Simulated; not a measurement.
System: zincblende LaSb, space group F-43m (No. 216), 2 atoms in the primitive cell, relaxed with r2SCAN; unstrained, cubic a = 7.274 Å. The cell is sheared in the xy plane (engineering strain), and the atoms are relaxed again with r2SCAN. Points keep the names and reduced coordinates of the unstrained primitive cell. PBE, built-in PAW set, no spin polarisation, no spin-orbit coupling, 6×6×6 k mesh, 420 eV cutoff.

At 0 % the direct gaps are 1.40 eV (X [001]), 1.40 eV (X [100]/[010]), 2.51 eV (Γ) and 2.58 eV (L [11−1]/[111]).

### How does each gap move from 0 % to +4.62 %?

X [001] falls by 0.08 eV, X [100]/[010] stays within 0.02 eV, Γ falls by 0.11 eV and L [11−1]/[111] falls by 0.08 eV. Straight lines through the points have slopes of −17 at X [001], +5 at X [100]/[010], −23 at Γ and −18 at L [11−1]/[111] (meV for each 1 % of strain).

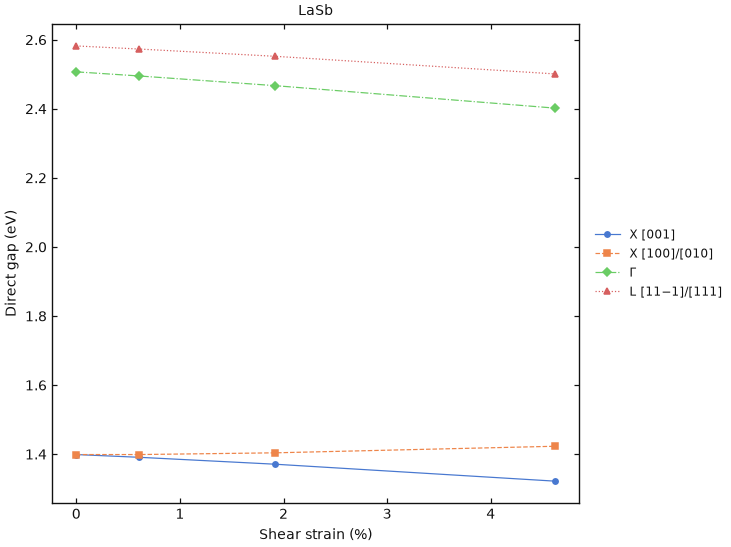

Direct gap at each named k point.

| strain | X [001] (eV) | X [100]/[010] (eV) | Γ (eV) | L [11−1]/[111] (eV) |
| --- | --- | --- | --- | --- |
| 0 % | 1.40 | 1.40 | 2.51 | 2.58 |
| +0.61 % | 1.39 | 1.40 | 2.50 | 2.57 |
| +1.92 % | 1.37 | 1.40 | 2.47 | 2.55 |
| +4.62 % | 1.32 | 1.42 | 2.40 | 2.50 |

The smallest gap over all k points computed is 1.31, 1.31, 1.30 and 1.26 eV in turn; it lies up to 0.09 eV under the lowest value plotted. Spin-orbit coupling is left out, which matters for La and Sb. Semilocal functionals put the empty 4f levels of La too low. LDA, GGA and most meta-GGA functionals understate gaps. The usual form of LaSb is rocksalt.

Timing: 4 timed runs behind this (PBE single point; inputs of 2 atoms) took 2.2 to 8.4 s of wall time each, on 4 threads of AMD EPYC (Zen 3), where recorded. Launch command of the longest: `dft run input.yaml --threads 4 --pin off --max-ram 3686MiB --backend cpu --events-out ev --progress --plain --runs-dir out`. Some hosts were shared with other jobs. The program was a development build.
